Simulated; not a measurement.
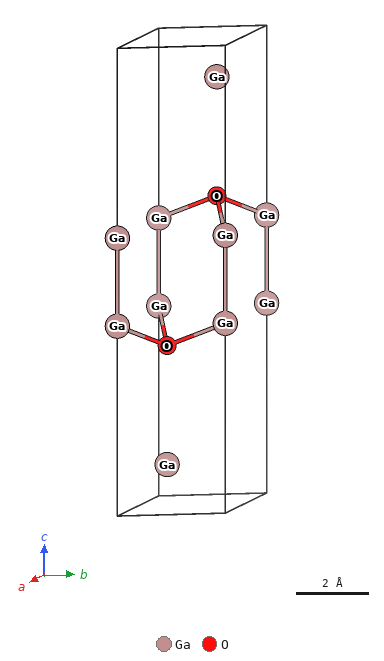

Lattice vibrations of solid Ga2O (a generated structure), space group P-3m1 (No. 164), at the zone centre. A ball-and-stick model of the cell of the calculation, seen slightly off an axis.

The calculation used DFT PBE, scalar-relativistic, plane waves, PAW. (plane-wave cutoff 420 eV; k-point mesh 12 × 12 × 4; occupations fermi dirac; smearing width 0.15 eV; no spin polarisation)

The frequencies depend somewhat on the k-mesh and the smearing.

Which optical modes does it have, at what frequencies, and is it stable there?

The calculation's cell holds 6 atoms, so there are 15 optical modes, in 10 levels. The optical modes span 2E_u + 2A₂u + 3E_g + 3A₁g. The lowest is so near zero that its sign isn't certain.

| level | symmetry | frequency (cm⁻¹) | activity |
| --- | --- | --- | --- |
| 1 | E_u | 14 | infrared-active |
| 2 | A₂u | 18 | infrared-active |
| 3 | E_g | 28 | Raman-active |
| 4 | E_g | 73 | Raman-active |
| 5 | A₁g | 101 | Raman-active |
| 6 | A₁g | 187 | Raman-active |
| 7 | A₂u | 438 | infrared-active |
| 8 | E_g | 456 | Raman-active |
| 9 | E_u | 458 | infrared-active |
| 10 | A₁g | 484 | Raman-active |

In this calculation the crystal has no gap, so free carriers would screen its infrared response.

The modes drawn as arrows (one member of each degenerate set), 6 of the levels:

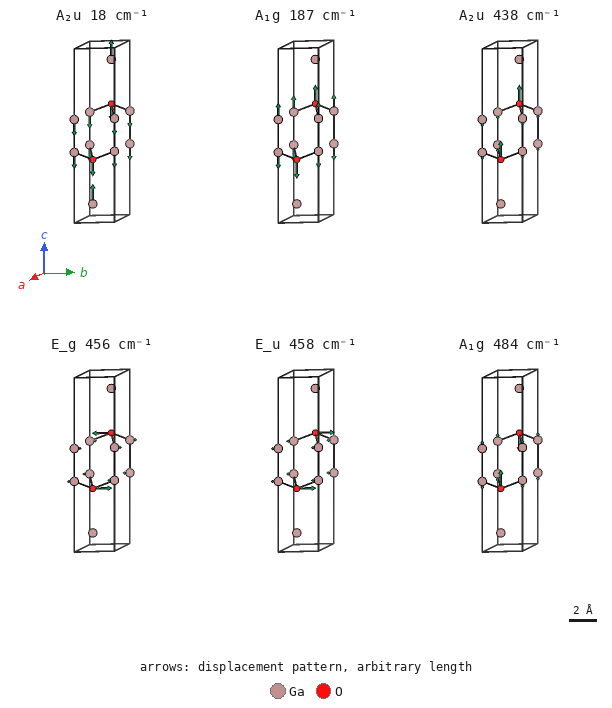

Limits of the set-up: without a dispersion correction the spacing of layers or molecules that only dispersion holds together is unreliable.

Run time: a run of the PBE phonon calculation behind this took 3.9 min of wall time on 2 threads of Intel Xeon 6975P-C (Granite Rapids), with a peak memory of 2.4 GiB. Launch command: `dft run input.yaml --threads 2 --pin off --max-ram 6144MiB --backend cpu --events-out ev --progress --plain --runs-dir out`. The host was shared, so the time is rough. The program was a development build.
